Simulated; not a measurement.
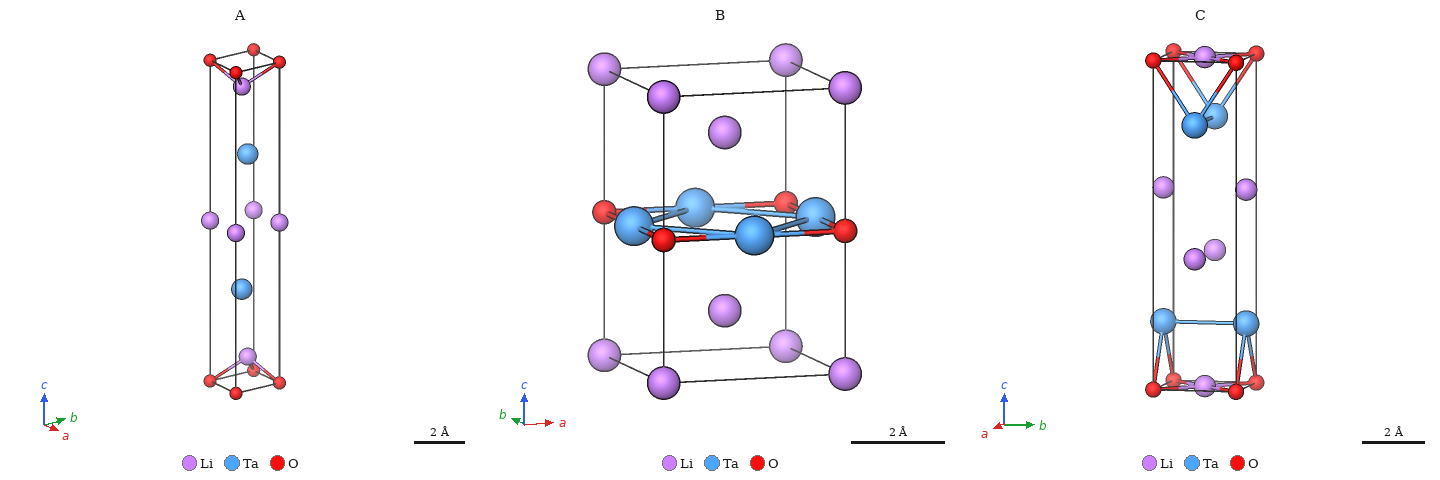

Three structures of Li$_{3}$Ta$_{2}$O, each relaxed to rest (conventional cells in solid outline, small ones repeated, each panel with its own scale). Method: DFT PBE, scalar-relativistic, plane waves, PAW, without spin polarisation.

**Name the structure in each panel.**

A: 6 atoms a cell on a primitive hexagonal lattice, P-3m1; B: 6 atoms a cell on a primitive tetragonal lattice, P4/mmm; C: 6 atoms a cell on a primitive tetragonal lattice, P-4m2.

**Which of these is lowest in energy, and how far above it do the others lie?**

A, then B (+169 meV/atom) and C (+201 meV/atom), energies at zero smearing.

**Collect the results in a table.**

| panel | structure | E − E(lowest) (meV/atom) | volume (Å³/atom) | gap (eV) |
| --- | --- | --- | --- | --- |
| A | P-3m1 | 0 | 15.1 | metal |
| B | P4/mmm | 169 | 17.6 | metal |
| C | P-4m2 | 201 | 13.9 | metal |

Some of these may be structure types tried for this composition rather than known phases, and the most stable form need not be among them. Gaps are taken on the k-mesh, the band path or extra points of each run.

Time and hardware: 3 timed runs behind this (PBE cell relaxation; inputs of 6 atoms) took 2.4 to 6.3 min of wall time each, on one thread of Arm Neoverse N1. Launch command: `dft run input.yaml --threads 1 --pin off --max-ram 2560MiB --backend cpu --events-out ev --progress --plain --runs-dir out`. The hosts were shared with other jobs. The program was a development build.
